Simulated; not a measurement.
System: Sr, space group Fd-3m (No. 227).

Starting cell:
```yaml
crystal:
  lattice:
    - [0.00000, 4.83380, 4.83380]
    - [4.83380, 0.00000, 4.83380]
    - [4.83380, 4.83380, 0.00000]
  atoms:
    - { symbol: Sr, position: [0.12500, 0.12500, 0.12500] }
    - { symbol: Sr, position: [0.87500, 0.87500, 0.87500] }
```

One of the inputs:
```
crystal:
  lattice:
    - [0.0, 4.7684672535, 4.7684672535]
    - [4.7684672535, 0.0, 4.7684672535]
    - [4.7684672535, 4.7684672535, 0.0]
  atoms:
    - { symbol: Sr, position: [0.125, 0.125, 0.125] }
    - { symbol: Sr, position: [0.875, 0.875, 0.875] }
hamiltonian:
  xc: r2scan
  pseudopotentials:
    kind: paw
    paw:
      Sr: "pseudopotentials/Sr.paw"
basis:
  ecutwfc: 500
  fft_grid_basis: typed
kpoints:
  mp_grid: { grid: [7, 7, 7], shift: [0, 0, 0] }
magnetization:
  spin_polarized: false
scf:
  occupations: { method: fermi_dirac, width: 0.1 }
  lower_state_search: "off"
output:
  stress: true
```

Launched with:
```bash
dft run input.yaml --threads 1 --pin off --max-ram 3584MiB --backend cpu --events-out ev --progress --plain --runs-dir out
```

Method: plane-wave DFT, scalar-relativistic PAW made under PBE with cores redone for the functional, no dispersion; the given relaxed cell is scaled uniformly, energy at zero smearing counts from the unscaled cell, pressure at the given Fermi-Dirac smearing is positive in compression. Level: r2SCAN, no spin polarisation.

wave cutoff 500 eV; smearing width 0.1 eV; k mesh 7×7×7.

V(given) is 112.94 Å³/atom; the printed pressures vanish at a volume slightly off the minimum of the energy fit, as a finite basis (Pulay stress) and smearing make them.

What does the calculation give for the energy change per atom and pressure against V/V(given)? The V/V(given) takes the values 0.88, 0.92, 0.96, 1.00, 1.04, 1.08, 1.12.

A third-order Birch–Murnaghan fit gives V0 = 114.35 Å³/atom, B0 = 3 GPa. The energy change per atom is 21.31 meV at V/V(given) 0.88 and 10.55 meV at 1.12; the lowest computed point is at V/V(given) 1.00 (0.00 meV), and no other minimum shows. The pressure falls from 0.46 GPa at V/V(given) 0.88 to −0.28 GPa at 1.12, and changes sign near 1.01.

| V/V(given) | energy change per atom (meV) | pressure (GPa) |
| --- | --- | --- |
| 0.88 | 21.31 | 0.46 |
| 0.92 | 9.83 | 0.30 |
| 0.96 | 2.90 | 0.15 |
| 1.00 | 0.00 | 0.02 |
| 1.04 | 0.62 | −0.10 |
| 1.08 | 4.29 | −0.19 |
| 1.12 | 10.55 | −0.28 |

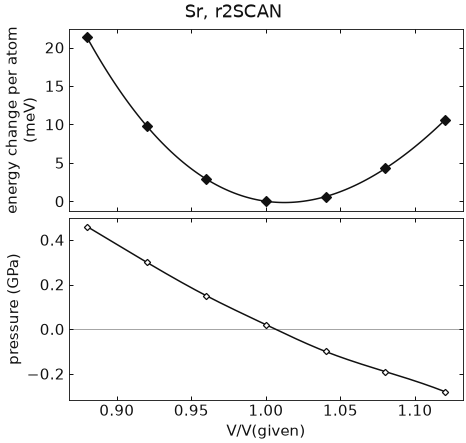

Time and hardware: 7 timed runs behind this (r2SCAN equation of state; inputs of 2 atoms) took 12 to 33 s of wall time each (median 23 s), on one thread of Intel Xeon Platinum 8259CL (Skylake/Cascade Lake). The hosts were shared, so the times are rough. The program was a development build.
